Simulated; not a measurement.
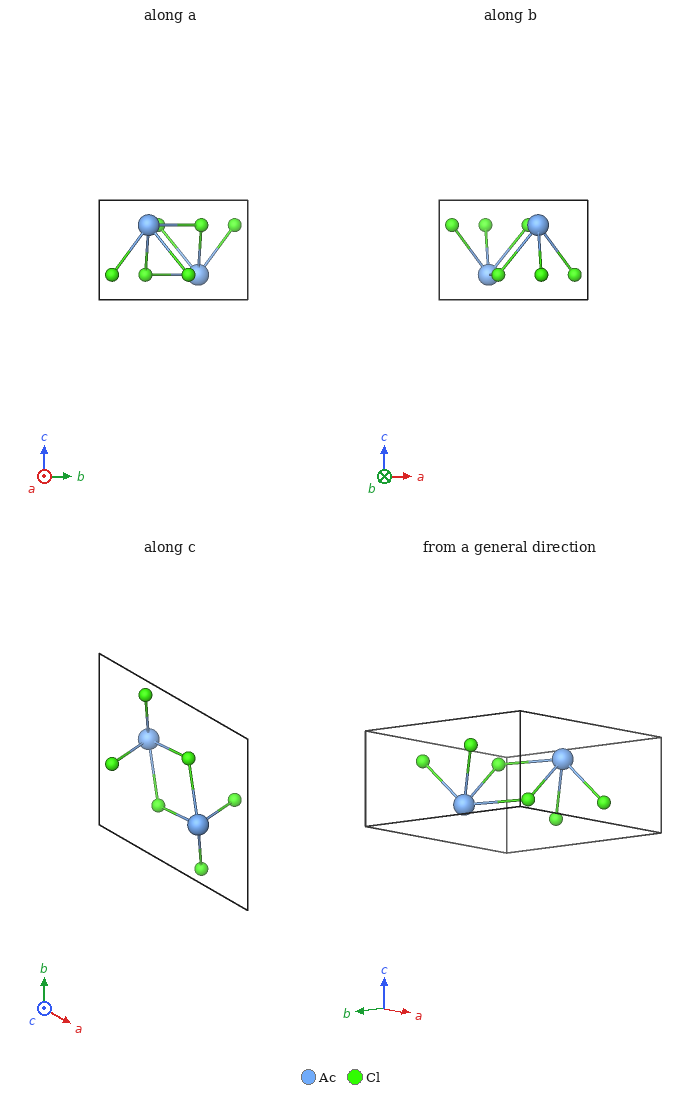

We look at a ball-and-stick model of the crystal along the a axis, along the b axis, along the c axis and from a general direction. The edges of the conventional unit cell are marked.

Cell constants: a = 7.91 Å, b = 7.91 Å, c = 4.59 Å, α = 90.00°, β = 90.00°, γ = 120.00°.

Find the formula by counting the atoms in the cell.

Answer. AcCl₃. The cell holds 2 Ac, 6 Cl, counting shared atoms by their share.

Name the space group.

Answer. P6_3/m (No. 176), with Ac on 2c and Cl on 6h.

How do the bonded atoms link up through the crystal?

Answer. The bonds build a three-dimensional framework.

The cell started as a structure type known for this compound. It was relaxed with DFT PBE, scalar-relativistic, plane waves, PAW under a constraint or pressure on the cell, so some stress remains.

Timing: the PBE fixed-volume relaxation behind this (8 atoms in its input) took 8.2 s (wall time) on 8 threads of Arm Neoverse V2, with a peak memory of 1.7 GiB. The host was shared with other jobs. The program was a development build.
